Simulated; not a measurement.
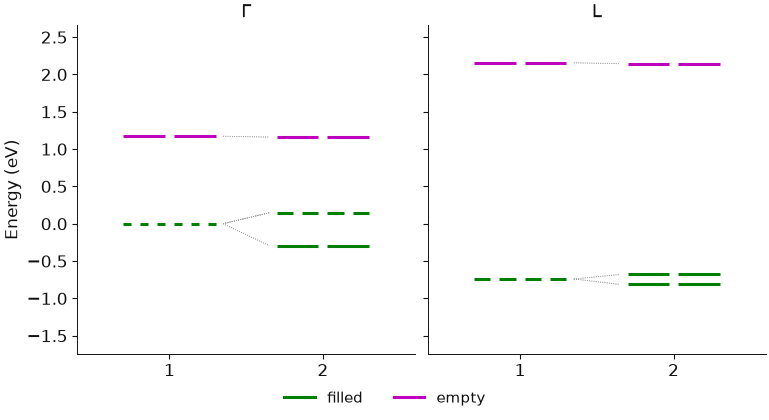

Levels at Γ and L, each bar one state with spin counted. Zero is the valence top without spin-orbit coupling, and the two sets are aligned on the mean of the six top valence states at Γ.

System: zincblende CuI, space group F-43m, 2 atoms in the primitive cell, relaxed with r2SCAN; cubic a = 6.024 Å. Run without spin-orbit coupling: PBE, built-in PAW set, 8×8×8 k mesh, 420 eV cutoff, Fermi-Dirac smearing of 0.02 eV. Run with it: PBE, built-in PAW set, 8×8×8 k mesh, 420 eV cutoff, Fermi-Dirac smearing of 0.02 eV. Neither carries moments.

Which column includes spin-orbit coupling?

Column 2: it splits levels that are degenerate in column 1.

How does spin-orbit coupling split the valence top at Γ?

The threefold valence top at Γ (six states with spin) splits into a fourfold level on top and a twofold one 0.44 eV below it, the split-off level.

What happens to the direct gaps?

The vertical gap goes from 1.17 to 1.01 eV at Γ and from 2.90 to 2.82 eV at L. A third of the splitting is 0.15 eV, which accounts for the change at Γ: the fourfold level rises by about that much.

And the smallest gap over all k points computed?

It narrows from 1.17 eV (valence top at Γ, conduction bottom at Γ) to 1.01 eV.

LDA, GGA and most meta-GGA functionals understate gaps.

Of two timed runs behind this (inputs of 2 atoms), the shorter took 1.3 s of wall time and the longer 9.3 s, on 4 threads of AMD EPYC 7R43 (Zen 3) or Arm Neoverse V1. Of these: PBE single point, 1.3 s. Launch command of the longer: `dft run input.yaml --threads 4 --pin off --max-ram 7372MiB --backend cpu --events-out ev --progress --plain --runs-dir out`. The hosts were shared, so the times are rough. The program was a development build.
